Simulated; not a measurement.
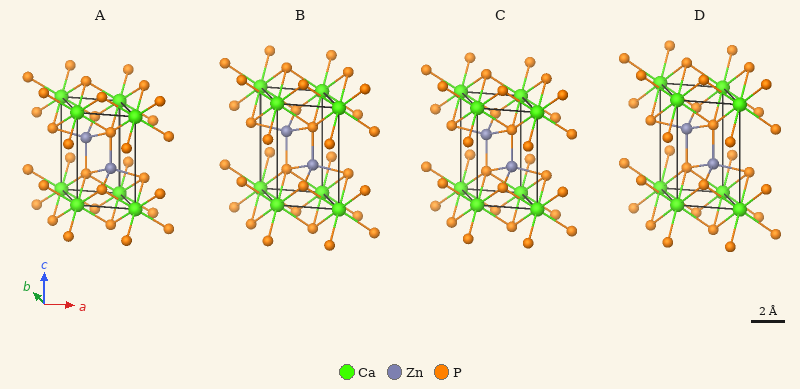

4 geometries from one relaxation of solid CaZn₂P₂ (built on the CaAl2Si2 type type), in shuffled order. A ball-and-stick model of the cell of the calculation, seen slightly off an axis.

Method: DFT, PBEsol, plane waves, PAW. (plane-wave cutoff 420 eV; k-point mesh 6 × 6 × 4; occupations fermi dirac; smearing width 0.03 eV; no spin polarisation; cell and atoms relaxed; force threshold 0.01 eV/Å; at most 120 steps)

### Put them in the order of the run, from the start to the converged end.

A, C, B, D. They are steps 0, 1, 2, 10, at +395 meV per atom, +128 meV per atom, +22.0 meV per atom relative to the last. The largest moves relative to the cell, 0.14 Å, are those of P atoms. By element the largest moves are P 0.14 Å, Zn 0.02 Å. Ca stays in place. The drawn cell changes as follows: a = b 3.704 → 3.985 Å (+7.6 %), c 5.926 → 6.725 Å (+13.5 %); the volume changes by +31.3 %. Some distances before and after: Ca–P 2.568 → 2.895 Å, P–Zn 2.311 → 2.501 Å, P–Zn 2.273 → 2.407 Å. Bond angles that change, for instance: P–Ca–P 92.3° → 87.0°, P–Ca–P 87.7° → 93.0°, P–Zn–P 109.8° → 107.1°. The space group stays P-3m1 (No. 164). After 8 accepted moves (10 points after the start) the energy has fallen by 395 meV per atom. Largest force component: 0.4 eV/Å at the start, 0.00098 eV/Å at the end. Pressure: 34.75 GPa at the start and 0.00 GPa at the end. The SCF was repeated twice at an unchanged geometry on a basis and grid sized afresh for the cell, which shifted the energy by 7.0 meV per atom at most.

The PBEsol relaxation behind this (5 atoms in its input) needed 18 s (wall time) on 2 threads of Arm Neoverse V2, with a peak memory of 0.38 GiB. Launch command: `dft run input.yaml --threads 2 --pin off --max-ram 2211MiB --backend cpu --events-out ev --progress --plain --runs-dir out`. The host was shared, so the time is rough. The program was a development build.
